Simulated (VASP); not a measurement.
## Band-structure calculation of SrO

- system: SrO (Fm-3m, 2 atoms in the cell)
- method: DFT, r2SCAN, plane waves, PAW (VASP 6.6.1)

The structure was built on a prototype by a generator. The geometry comes from this level: r2SCAN (a point of a series of strains). It belongs to a series of runs on one base structure; here: hydrostatic strain -2.0%.

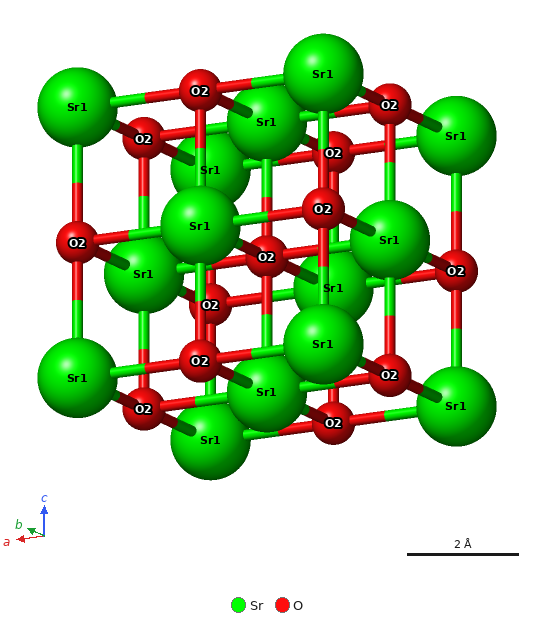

The structure (ball-and-stick view of the cell 4 times as large as that of the calculation, set on its symmetry axes, seen at an oblique angle; atoms are numbered from 1 in the order of the input). An atom can appear more than once, as a periodic image.

Summary

- outcome: converged
- space group (tolerance 0.01 Å): Fm-3m (225)
- electrons treated: 16
- free energy: −27.0075 eV
- Fermi energy: 1.641 eV
- band gap: 3.71 eV
- pressure: 7.20 GPa
- largest force (length of the vector): under 0.001 eV/Å
- hardware: 1 CPU thread, shared host
- wall time: 50 s
- peak memory: 0.18 GiB

Notes

The cell is under a pressure of 7.2 GPa at this level, so it is not at its volume of zero pressure.

INCAR
```
ENCUT = 520.000000
SIGMA = 0.010000
EDIFF = 1.00e-07
ALGO = Normal
METAGGA = R2SCAN
PREC = Accurate
IBRION = -1
ISIF = 2
ISMEAR = 0
NBANDS = 15
NELM = 120
NSW = 0
LASPH = .TRUE.
LCHARG = .TRUE.
LELF = .TRUE.
LWAVE = .FALSE.
LREAL = .FALSE.
```

KPOINTS
```
KPOINTS created by Atomic Simulation Environment
0
Gamma
8 8 8
0 0 0
```

KPOINTS_OPT
```
special points
7
Reciprocal
0.0000000000 0.0000000000 0.0000000000 1
0.5000000000 0.0000000000 0.5000000000 1
0.6250000000 0.2500000000 0.6250000000 1
0.3750000000 0.3750000000 0.7500000000 1
0.5000000000 0.5000000000 0.5000000000 1
0.5000000000 0.2500000000 0.7500000000 1
0.0000000000 0.5000000000 0.5000000000 1
```

POSCAR
```
Sr O
 1.0000000000000000
     0.0000000000000000    2.5282944794000000    2.5282944794000000
     2.5282944794000000    0.0000000000000000    2.5282944794000000
     2.5282944794000000    2.5282944794000000    0.0000000000000000
 Sr  O
   1   1
Cartesian
  0.0000000000000000  0.0000000000000000  0.0000000000000000
  2.5282944793999995  2.5282944793999995  2.5282944793999995
```

Run as:
```bash
mpirun -np 1 vasp_std
```

OSZICAR
```
N       E                     dE             d eps       ncg     rms          rms(c)
DAV:   1     0.469937698354E+02    0.46994E+02   -0.85013E+03   870   0.107E+03
DAV:   2    -0.317078025528E+02   -0.78702E+02   -0.71543E+02  1208   0.226E+02
DAV:   3    -0.346360406466E+02   -0.29282E+01   -0.29044E+01  1095   0.391E+01
DAV:   4    -0.347099067567E+02   -0.73866E-01   -0.73859E-01  1013   0.602E+00
DAV:   5    -0.347118592926E+02   -0.19525E-02   -0.19525E-02  1111   0.828E-01    0.179E+01
DAV:   6    -0.268774453715E+02    0.78344E+01   -0.44262E+00  1199   0.174E+01    0.167E+01
DAV:   7    -0.269947411526E+02   -0.11730E+00   -0.20061E-01   877   0.406E+00    0.938E+00
DAV:   8    -0.270119220573E+02   -0.17181E-01   -0.85567E-02   884   0.310E+00    0.941E-01
DAV:   9    -0.270071155443E+02    0.48065E-02   -0.17118E-02  1066   0.126E+00    0.268E-01
DAV:  10    -0.270073693309E+02   -0.25379E-03   -0.14495E-03   947   0.381E-01    0.130E-01
DAV:  11    -0.270075574808E+02   -0.18815E-03   -0.25131E-04   877   0.165E-01    0.825E-02
DAV:  12    -0.270075499818E+02    0.74990E-05   -0.34209E-05  1059   0.529E-02    0.182E-02
DAV:  13    -0.270075492723E+02    0.70944E-06   -0.45002E-06  1129   0.219E-02    0.142E-02
DAV:  14    -0.270075488313E+02    0.44103E-06   -0.51557E-07  1031   0.719E-03    0.460E-03
DAV:  15    -0.270075486236E+02    0.20769E-06   -0.38978E-08   561   0.194E-03    0.113E-03
DAV:  16    -0.270075485978E+02    0.25830E-07   -0.70710E-09   470   0.648E-04
   1 F= -.27007549E+02 E0= -.27007549E+02  d E =-.122082E-18
       N       E                     dE             ncg
DAV:   1    -0.124187434400E+03   -0.43980E+04      210
DAV:   2    -0.677372837940E+03   -0.55319E+03      294
DAV:   3    -0.698534791081E+03   -0.21162E+02      297
DAV:   4    -0.698855825047E+03   -0.32103E+00      246
DAV:   5    -0.698863793353E+03   -0.79683E-02      280
DAV:   6    -0.698864080355E+03   -0.28700E-03      239
DAV:   7    -0.698864090021E+03   -0.96667E-05      243
DAV:   8    -0.698864090344E+03   -0.32259E-06      199
DAV:   9    -0.698864090353E+03   -0.93598E-08      175
```

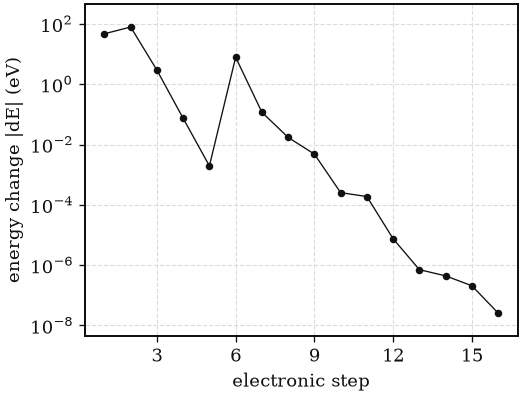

Convergence of the self-consistent field: energy change |dE| against the electronic step. It takes 16 electronic steps. The density is held fixed in the first few steps, and dE rises again when its update begins.

Parts of OUTCAR
```
k-points           NKPTS =     29   k-points in BZ     NKDIM =     29   number of bands    NBANDS=     15

   NELECT =      16.0000    total number of electrons

   dimension x,y,z NGX =    28 NGY =   28 NGZ =   28
   dimension x,y,z NGXF=    56 NGYF=   56 NGZF=   56

  energy-cutoff  :      520.00
  volume of cell :       32.32
      direct lattice vectors                 reciprocal lattice vectors
     0.000000000  2.528294479  2.528294479    -0.197761773  0.197761773  0.197761773
     2.528294479  0.000000000  2.528294479     0.197761773 -0.197761773  0.197761773
     2.528294479  2.528294479  0.000000000     0.197761773  0.197761773 -0.197761773

 k-points in reciprocal lattice and weights: KPOINTS created by Atomic Simulation Env
   0.00000000  0.00000000  0.00000000       0.002
   0.12500000  0.00000000  0.00000000       0.016
   0.25000000  0.00000000  0.00000000       0.016
   0.37500000  0.00000000  0.00000000       0.016
   0.50000000  0.00000000  0.00000000       0.008
   0.12500000  0.12500000  0.00000000       0.012
   0.25000000  0.12500000  0.00000000       0.047
   0.37500000  0.12500000  0.00000000       0.047
   0.50000000  0.12500000  0.00000000       0.047
  -0.37500000  0.12500000  0.00000000       0.047
  -0.25000000  0.12500000  0.00000000       0.047
  -0.12500000  0.12500000  0.00000000       0.023
   0.25000000  0.25000000  0.00000000       0.012
   0.37500000  0.25000000  0.00000000       0.047
   0.50000000  0.25000000  0.00000000       0.047
  -0.37500000  0.25000000  0.00000000       0.047
  -0.25000000  0.25000000  0.00000000       0.023
   0.37500000  0.37500000  0.00000000       0.012
   0.50000000  0.37500000  0.00000000       0.047
  -0.37500000  0.37500000  0.00000000       0.023
   0.50000000  0.50000000  0.00000000       0.006
   0.37500000  0.25000000  0.12500000       0.047
   0.50000000  0.25000000  0.12500000       0.094
  -0.37500000  0.25000000  0.12500000       0.047
   0.50000000  0.37500000  0.12500000       0.047
  -0.37500000  0.37500000  0.12500000       0.094
  -0.25000000  0.37500000  0.12500000       0.047
  -0.37500000  0.50000000  0.12500000       0.023
  -0.25000000  0.50000000  0.25000000       0.012

 E-fermi :   1.6412

 k-point     1 :       0.0000    0.0000    0.0000
  band No.  band energies     occupation
      1     -31.7133      2.00000
      2     -14.5058      2.00000
      3     -12.6784      2.00000
      4     -12.6784      2.00000
      5     -12.6784      2.00000
      6       1.5835      2.00000
      7       1.5835      2.00000
      8       1.5835      2.00000
      9       6.6329      0.00000
     10       8.4722      0.00000
     11       8.4722      0.00000
     12       8.4722      0.00000
     13      10.9103      0.00000
     14      10.9103      0.00000
     15      15.1445      0.00000

 k-point     2 :       0.1250    0.0000    0.0000
  band No.  band energies     occupation
      1     -31.6882      2.00000
      2     -14.8086      2.00000
      3     -12.6912      2.00000
      4     -12.6912      2.00000
      5     -12.4355      2.00000
      6       1.1446      2.00000
      7       1.3703      2.00000
      8       1.3703      2.00000
      9       7.3349      0.00000
     10       8.3098      0.00000
     11       8.8025      0.00000
     12       8.8025      0.00000
     13      11.3604      0.00000
     14      11.3604      0.00000
     15      16.2215      0.00000

 k-point     3 :       0.2500    0.0000    0.0000
  band No.  band energies     occupation
      1     -31.6268      2.00000
      2     -15.3639      2.00000
      3     -12.7216      2.00000
      4     -12.7215      2.00000
      5     -12.0249      2.00000
      6       0.3049      2.00000
      7       0.9093      2.00000
      8       0.9093      2.00000
      9       8.2683      0.00000
     10       8.9082      0.00000
     11       9.7023      0.00000
     12       9.7023      0.00000
     13      12.4843      0.00000
     14      12.4843      0.00000
     15      18.4109      0.00000

 k-point     4 :       0.3750    0.0000    0.0000
  band No.  band energies     occupation
      1     -31.5643      2.00000
      2     -15.8074      2.00000
      3     -12.7513      2.00000
      4     -12.7513      2.00000
      5     -11.7265      2.00000
      6      -0.3759      2.00000
      7       0.5050      2.00000
      8       0.5050      2.00000
      9       8.6381      0.00000
     10      10.4508      0.00000
     11      10.8138      0.00000
     12      10.8138      0.00000
     13      13.8615      0.00000
     14      13.8615      0.00000
     15      18.6489      0.00000

 k-point     5 :       0.5000    0.0000    0.0000
  band No.  band energies     occupation
      1     -31.5381      2.00000
      2     -15.9727      2.00000
      3     -12.7634      2.00000
      4     -12.7634      2.00000
      5     -11.6214      2.00000
      6      -0.6300      2.00000
      7       0.3504      2.00000
      8       0.3504      2.00000
      9       8.9214      0.00000
     10      11.0919      0.00000
     11      11.3647      0.00000
     12      11.3647      0.00000
     13      14.7687      0.00000
     14      14.7687      0.00000
     15      18.1757      0.00000

 [... the levels of 23 k-points are left out ...]

 k-point    29 :      -0.2500    0.5000    0.2500
  band No.  band energies     occupation
      1     -31.4865      2.00000
      2     -15.1288      2.00000
      3     -13.4531      2.00000
      4     -13.4530      2.00000
      5     -12.2074      2.00000
      6       0.3942      2.00000
      7       1.2122      2.00000
      8       1.2122      2.00000
      9       8.2819      0.00000
     10       8.2819      0.00000
     11      11.3008      0.00000
     12      13.7287      0.00000
     13      14.1636      0.00000
     14      16.1362      0.00000
     15      17.7598      0.00000

  Total        1.4519242      1.4519242      1.4519242      0.0000000      0.0000000     -0.0000000
  in kB       71.9683509     71.9683509     71.9683509      0.0000000      0.0000000     -0.0000000
  external PRESSURE =      71.9683509 kB  Pullay stress =       0.0000000 kB

 POSITION                                       TOTAL-FORCE (eV/Angst)
 -----------------------------------------------------------------------------------
      0.00000      0.00000      0.00000         0.000000      0.000000      0.000000
      2.52829      2.52829      2.52829        -0.000000     -0.000000     -0.000000
 -----------------------------------------------------------------------------------
    total drift:                                0.000000      0.000000      0.000000

  FREE ENERGIE OF THE ION-ELECTRON SYSTEM (eV)
  ---------------------------------------------------
  free  energy   TOTEN  =       -27.0075485978 eV

  energy  without entropy=      -27.0075485978  energy(sigma->0) =      -27.00754860
```

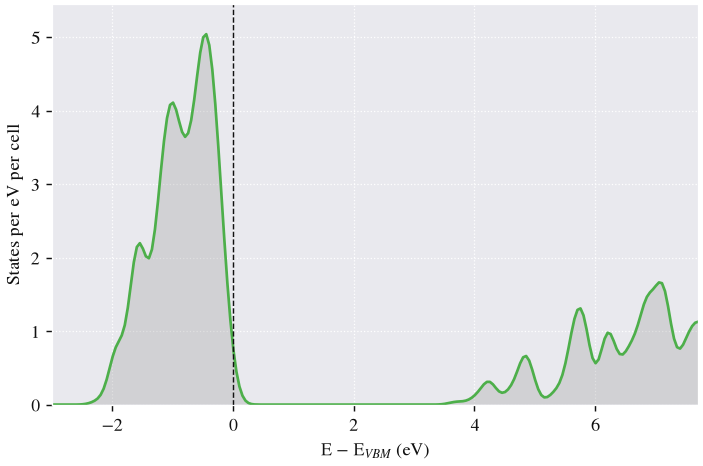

Density of states (the curve is built from the levels of the k mesh with Gaussians 0.3 eV wide, which also blur the band edges), with energies from the valence-band top. There is a gap of 3.71 eV on the k-point mesh. Small ripples come from the finite k-point mesh.

Hardware: one MPI rank of Intel Xeon Platinum 8488C. The machine was shared with other jobs.
